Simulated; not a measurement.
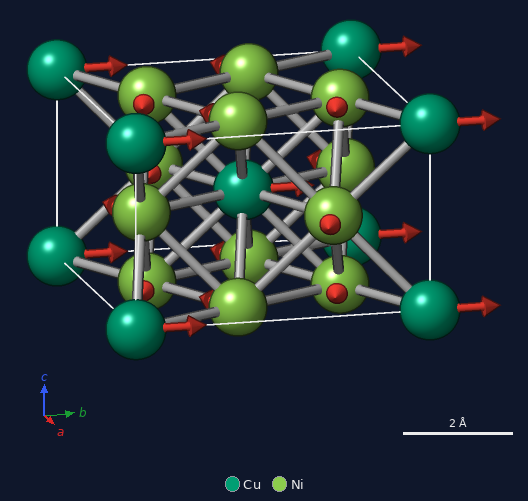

The lowest optical mode of a crystal of CuNi$_{4}$ (a generated structure), space group I4/m (No. 87), at the zone centre. The red arrows are the displacements of the atoms (eigenvector over the root of the mass), of arbitrary overall length and sign. The picture is a ball-and-stick view of the conventional cell (2 times the calculation's cell), seen slightly off an axis. Lengths and directions refer to the drawn axes.

Computed with DFT PBE, scalar-relativistic, plane waves, PAW. Settings: plane-wave cutoff 420 eV; k-point mesh 12 × 12 × 12; occupations fermi dirac; smearing width 0.15 eV; no spin polarisation.

The frequencies depend somewhat on the k-mesh and the smearing.

> Is the structure stable against all modes at this point?

Yes: this softest mode has a real frequency, and so have all others here. That speaks for this wave vector alone: the rest of the zone isn't judged here. This is the E_u mode (doubly degenerate; one member of the set is drawn) at 183 cm⁻¹, the lowest optical level, infrared-active by symmetry. The kinetic energy is shared as Ni 62 %, Cu 38 %. In this calculation the crystal has no gap, so free carriers would screen its infrared response.

Run time: the PBE phonon run behind this needed 10 min on 4 threads of Intel Xeon at 2.7 GHz, with a peak memory of 4.4 GiB. The command was `dft run input.yaml --threads 4 --pin off --max-ram 8192MiB --backend cpu --events-out ev --progress --plain --runs-dir out`. The host was shared, and the program was a development build.
